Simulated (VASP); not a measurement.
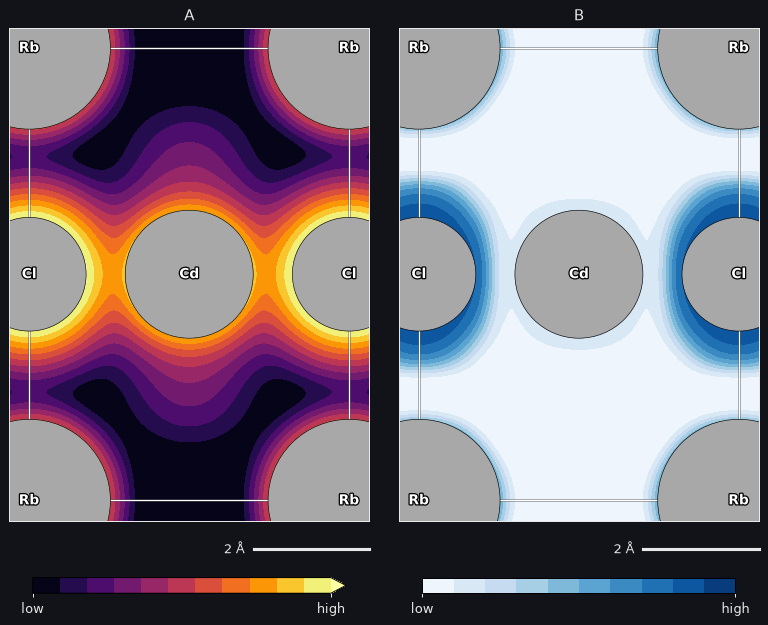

RbCdCl$_{3}$: 2 fields on the (011̄) plane of the conventional cell, with unlabelled colour scales. Grey discs cover the atomic cores.

Space group Pm-3m; a generated structure, not necessarily the stable one; computed pressure about −3 GPa in this cell.

These are results of VASP 6.6.1, Kohn-Sham DFT of a periodic cell, PBE, VASP PAW PBE potentials, recommended, not measurements.

Match the panels to the quantities (electron localisation function and valence pseudo-density).

Answer. Panel A: valence pseudo-density. Panel B: electron localisation function. From the grid: Cd–Cl (2.76 Å): the density is about 0.23 e/Å³ at the midpoint; the ELF peaks at about 0.85 in the valence shell of Cl, 0.7 Å from its nucleus, and drops to about 0.10 between the two atoms (no localised pair shows between them). Rb–Cl (3.90 Å): ρ is about 0.02 e/Å³ halfway; the ELF is about 0 at the midpoint: a closed-shell, largely ionic contact.

Timing: the PBE single point behind this (5 atoms in its input) needed 31 s of wall time on one MPI rank of Intel Xeon 6975P-C (Granite Rapids). The command was `mpirun -np 1 vasp_std > vasp.out`. The host was shared, so the time is rough.
